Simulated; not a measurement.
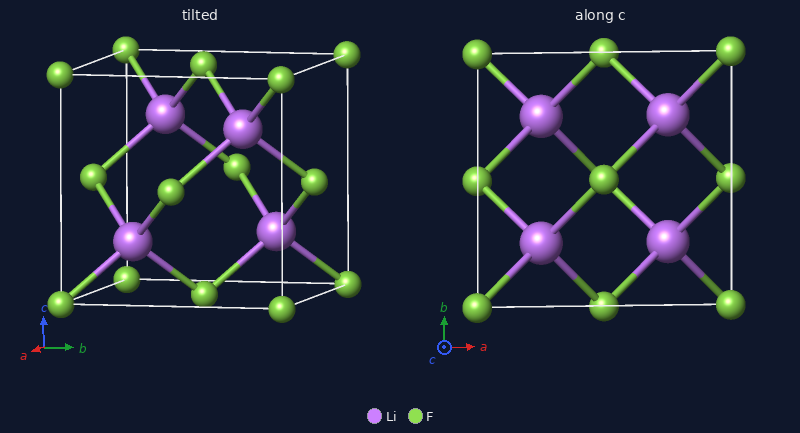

A ball-and-stick rendering, viewed slightly off an axis and along the c axis. The frame is the drawn cell (a repeat of the simulation cell); atoms at its boundary are shown with their periodic copies.

LiF, a = 4.268 Å, b = 4.268 Å, c = 4.268 Å, α = 89.26°, β = 89.26°, γ = 89.26°. Strictly the space group is R3m (No. 160, within 0.01 Å). It is a distorted form of a face-centred cubic structure, space group F-43m (No. 216) within 0.25 Å: zinc blende (sphalerite type). It goes back to a structure type filled with these elements by a generator (whether the compound takes this form wasn't checked). The cell was then strained or its atoms displaced on purpose. It was run through an electronic-structure code as a DFT input.

This one geometry was computed with an electronic-structure code (DFT, plane waves, PAW) at three levels of theory: HSE06, r2SCAN and PBE. It was relaxed with r2SCAN and then strained.

Which level gives the highest pressure at this volume, and what does that say about its equilibrium volume?

Highest: PBE (4.0 GPa), which points to the largest equilibrium volume. Lowest, with the smallest volume: r2SCAN (0.9 GPa). Levels within 0.5 GPa of each other can't be told apart.

How does the band gap change with the level of theory?

PBE: a gap of 7.98 eV, direct; r2SCAN: a gap of 8.72 eV, direct; HSE06: a gap of 10.17 eV, direct.

Collect the results in a table.

| level | cutoff (eV) | k-mesh of the run's cell | gap (eV) | pressure (GPa) |
| --- | --- | --- | --- | --- |
| HSE06 | 420 | 8×8×8 | 10.17 | 1.8 |
| r2SCAN | 500 | 10×10×10 | 8.72 | 0.9 |
| PBE | 420 | 10×10×10 | 7.98 | 4.0 |

Gaps are taken on the k-mesh, the band path or extra points of each run.

Wall times with 2 atoms in the input: PBE single point, 2.1 s; r2SCAN single point, 3.8 s; HSE06 single point, 52 s. They ran on 4 threads (processor not recorded). Launch command: `dft run input.yaml --threads 4 --pin off --max-ram 3686MiB --backend cpu --events-out ev --progress --plain --runs-dir out`. The times give a sense of scale, and aren't a controlled comparison. The program was a development build.
